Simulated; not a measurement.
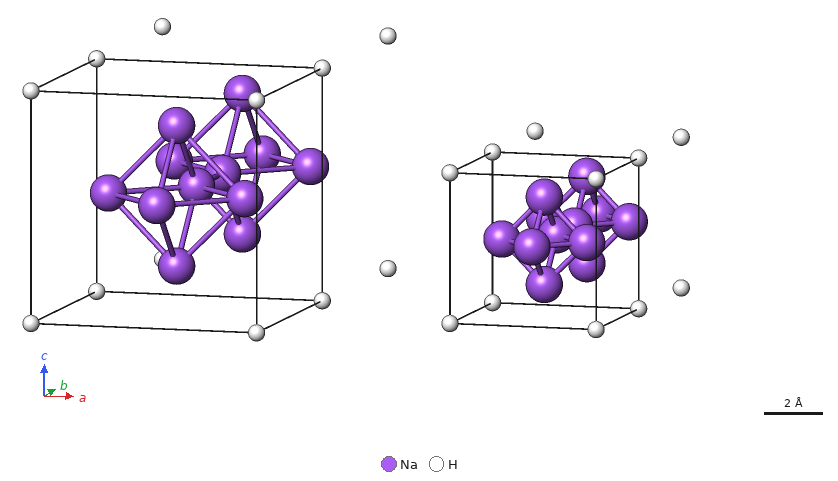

Two geometries of crystalline Na6H (a generated structure, set up in Pm-3m) (coarse preliminary run), drawn at one scale. One is the start of a relaxation, the other its converged end. The picture is a ball-and-stick view of the cell of the calculation, repeated 1 × 2 × 1 with one cell outlined, seen slightly off an axis.

These are results of DFT PBE, scalar-relativistic, plane waves, PAW, not measurements. Settings: plane-wave cutoff 420 eV; k-point mesh 4 × 4 × 4; occupations gaussian; smearing width 0.1 eV; no spin polarisation; cell and atoms relaxed; force threshold 0.04 eV/Å; at most 70 steps.

Which one is relaxed?

The left one is the relaxed one. After 14 accepted moves (17 points after the start) the energy has fallen by 12.426 eV per cell of the calculation. The largest force component goes from 5.2 to 0.035 eV/Å. The pressure goes from 26.12 to 0.05 GPa. The SCF was repeated 3 times at an unchanged geometry on a basis and grid sized afresh for the cell, which shifted the energy by 0.789 eV per cell of the calculation at most. The largest moves relative to the cell, 0.099 Å, are those of Na atoms. H stays in place. The drawn cell changes as follows: a = b = c 5.308 → 8.195 Å (+54.4 %); the volume changes by +268.0 %. Some distances before and after: Na–Na 3.079 → 4.951 Å, Na–Na 2.177 → 3.501 Å, Na–Na 2.229 → 3.244 Å. The space group stays Pm-3m (No. 221).

Cost: the PBE cell relaxation behind this (7 atoms in its input) needed 1.8 min on one thread of Arm Neoverse V1, with a peak memory of 0.61 GiB. Command: `dft run input.yaml --threads 1 --pin off --max-ram 2048MiB --backend cpu --events-out ev --progress --plain --runs-dir out`. The host was shared, so the time is rough. The program was a development build.
